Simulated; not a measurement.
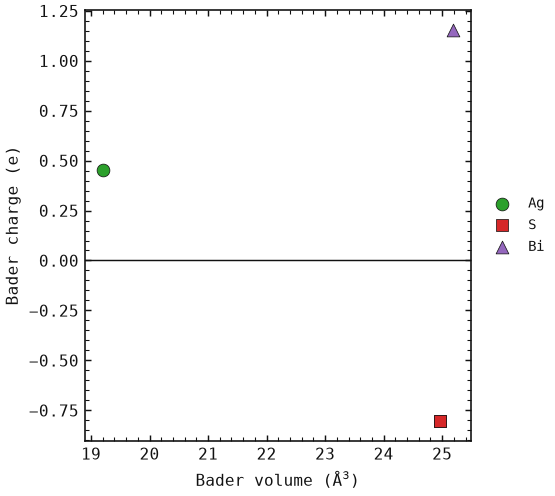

Bader charges of the atoms (positive: electrons lost), against the volumes of their basins.

The material is AgBiS2, space group R-3m, 4 atoms in the cell, a structure borrowed from another compound.

Computed with an electronic-structure code: DFT with PBE, PAW plane waves, no spin polarisation, 10×10×10 k mesh, 420 eV cutoff, Fermi-Dirac smearing of 0.1 eV.

**Which way does charge flow, and how much?**

The Bader charges are Bi +1.16 e, Ag +0.45 e and S −0.81 e. Summed over the cell, Bi gives up most (1.2 e) and S takes most (1.6 e).

**Which atoms take the most room?**

Bi has the largest basins, 25.2 Å³ on average, and Ag the smallest, 19.2 Å³.

The structure was built from a prototype or by substitution, so it need not be a known phase. The atoms aren't at rest in this cell (largest force 0.9 eV/Å), so the relaxed material can differ. Spin-orbit coupling is left out, which matters for Bi.

The run behind this (4 atoms in its input) needed 34 s of wall time on one thread (processor not recorded). The program was a development build.
